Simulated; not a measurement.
Cell and atoms:

```yaml
crystal:
  lattice:
    - [5.28343, 0.00000, 0.00000]
    - [0.00000, 5.28343, 0.00000]
    - [0.00000, 0.00000, 5.28343]
  atoms:
    - { symbol: K, position: [0.00000, 0.00000, 0.00000] }
    - { symbol: K, position: [0.50000, 0.50000, 0.50000] }
```

### What crystal do these data define?

The element is potassium. Space group Im-3m (No. 229), lattice body-centred cubic. Its structure type: body-centred cubic (W type). The cell holds two atoms. The coordination shell of K holds eight K in a cubic arrangement at 4.58 Å. The bonds build a three-dimensional framework.

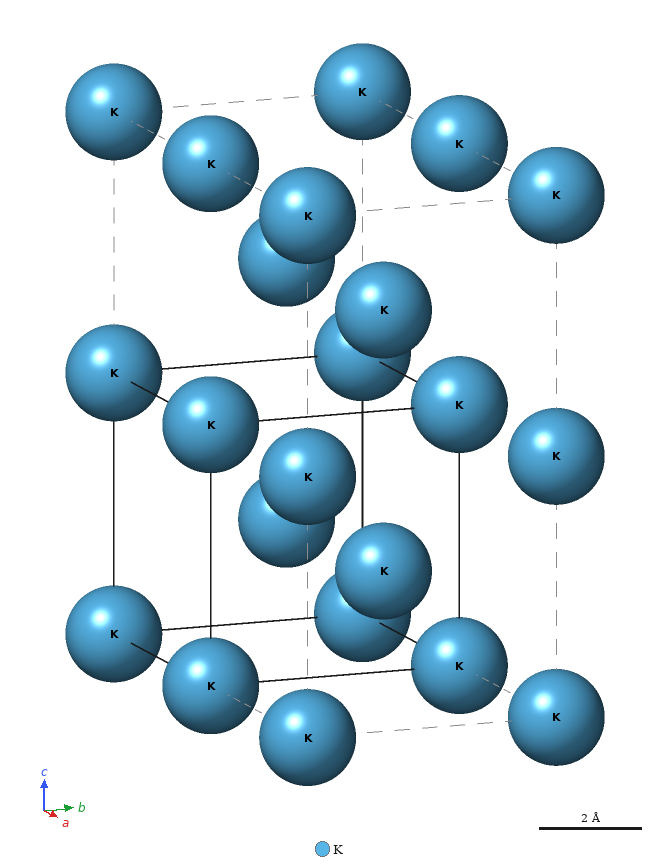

Spheres-only representation of a periodic structure, projected slightly off an axis. A block of 2×1×2 cells is shown, with one conventional unit cell in solid outline. Colours: potassium blue.

The initial geometry was a measured structure from the Crystallography Open Database. Earlier steps of the study may have refined or changed the cell and positions. It was run through an electronic-structure code as a DFT input.
